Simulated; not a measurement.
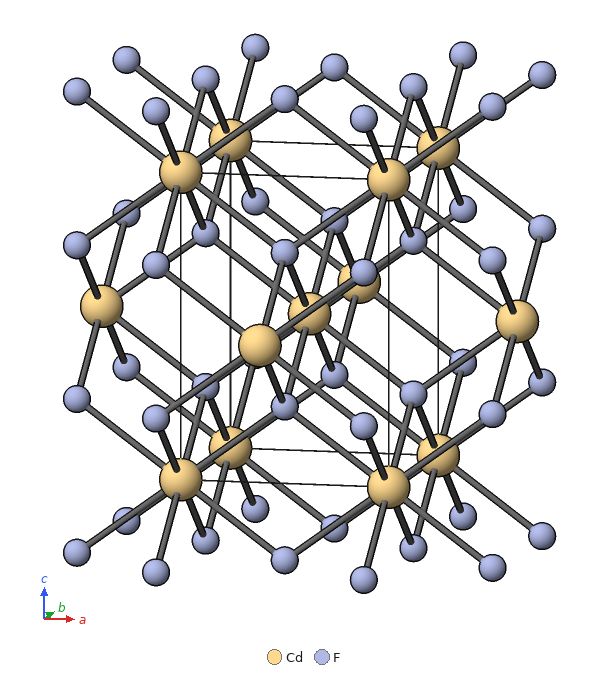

The crystal in a ball-and-stick representation, seen slightly off an axis. The parallelepiped is the conventional unit cell. Bonded atoms from the next cells complete the picture.

CdF2, space group I4/mmm (No. 139), a = 3.810 Å, b = 3.810 Å, c = 5.547 Å, α = 90.00°, β = 90.00°, γ = 90.00°. Source of the structure: a structure type filled with these elements by a generator (whether the compound takes this form wasn't checked). The cell was then strained or its atoms displaced on purpose. A calculation with the program used it as input.

This one geometry was computed with an electronic-structure code (DFT, plane waves, PAW) at three levels of theory: PBE, r2SCAN and HSE06. It was relaxed with r2SCAN and then strained.

> Which level gives the highest pressure at this volume, and what does that say about its equilibrium volume?

Highest: PBE (2.2 GPa), which points to the largest equilibrium volume. Lowest, with the smallest volume: r2SCAN (-3.1 GPa). Levels within 0.5 GPa of each other can't be told apart.

> How does the band gap change with the level of theory?

PBE: a gap of 2.96 eV, indirect; r2SCAN: a gap of 3.65 eV, indirect; HSE06: a gap of 5.05 eV, indirect.

> Collect the results in a table.

| level | cutoff (eV) | k-mesh of the run's cell | gap (eV) | pressure (GPa) |
| --- | --- | --- | --- | --- |
| PBE | 420 | 8×8×8 | 2.96 | 2.2 |
| r2SCAN | 500 | 8×8×8 | 3.65 | -3.1 |
| HSE06 | 420 | 6×6×6 | 5.05 | -1.3 |

Gaps are taken on the k-mesh, the band path or extra points of each run.

Wall times with 3 atoms in the input: PBE single point, 1.1 s; r2SCAN single point, 2.4 s; HSE06 single point, 27 s. They ran on 4 threads (processor not recorded). This isn't a like-for-like benchmark. The program was a development build.
